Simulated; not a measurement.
The calculation's input:

```
crystal:
  lattice:
    - [-2.7137934042, 2.7137934042, 6.0119904961]
    - [2.7137934042, -2.7137934042, 6.0119904961]
    - [2.7137934042, 2.7137934042, -6.0119904961]
  atoms:
    - { symbol: Ba, position: [0.5, 0.5, 0.0] }
    - { symbol: Ba, position: [0.25, 0.75, 0.5] }
    - { symbol: Hf, position: [0.0, 0.0, 0.0] }
    - { symbol: O, position: [0.1444038229, 0.0767288033, 0.4097787674] }
    - { symbol: O, position: [0.6669500359, 0.7346250555, 0.5902212326] }
    - { symbol: O, position: [0.2653749445, 0.8555961771, 0.9323249804] }
    - { symbol: O, position: [0.9232711967, 0.3330499641, 0.0676750196] }
kpoints:
  mp_grid: { grid: [6, 6, 6] }
hamiltonian:
  xc: r2scan
  dispersion: rvv10
scf:
  occupations: { method: fermi_dirac, width: 0.03 }
relax:
  f_tol: 0.01
  cell: {}
  max_steps: 120
output:
  write_density: true
  write_potential: true
  elf: true
  volumetric_format: npy
```

Command:

```sh
dft run input.yaml --threads 4 --pin off --max-ram 4608MiB --backend cpu --events-out ev --progress --plain --runs-dir out
```

Below, planes, directions and counts refer to the conventional cell (a = 5.44 Å, b = 5.44 Å, c = 12.08 Å, α = 90.00°, β = 90.00°, γ = 90.00°).

The fields are those of the relaxed geometry.

Space group I-4; a cell that goes back to a database of computed crystals (as listed there, or changed since), not necessarily the ambient phase; started from the Al2ZnS4-82 prototype, which need not be the ambient phase.

These are results of an electronic-structure code, DFT, r2SCAN+rVV10, plane waves, PAW, not measurements.

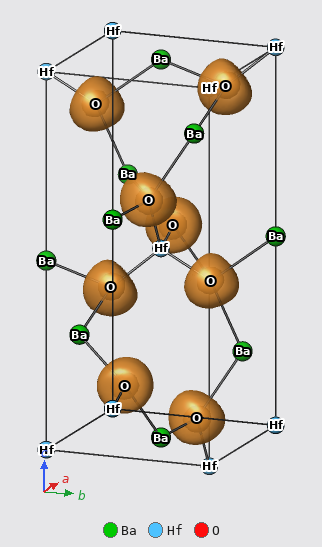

Ba2HfO4. Isosurface of the ELF at 0.75 (orange), seen at an oblique angle. Only the valence region is drawn (cores and ρ < 0.01 e/Å³ removed). Sticks mark near contacts.

> What do the ELF domains correspond to?

At this value the surface marks out eight regions wrapped around O (the valence shell of each), counted in one cell of 14 atoms. Any copies at cell faces, edges or corners count once. Along the contacts the grid gives the following. Hf–O (1.96 Å): the ELF peaks at about 0.80 in the valence shell of O, 0.6 Å from its nucleus, and drops to about 0.20 between the two atoms; no shared electron pair shows on this line. Ba–O (2.54 Å): the ELF is about 0.20 at the midpoint (a closed-shell, largely ionic contact).

The r2SCAN+rVV10 relaxation behind this (7 atoms in its input) needed 35 s (wall time) on 4 threads of AMD EPYC 9R45 (Zen 5), with a peak memory of 1.6 GiB. The host was shared, and the program was a development build.
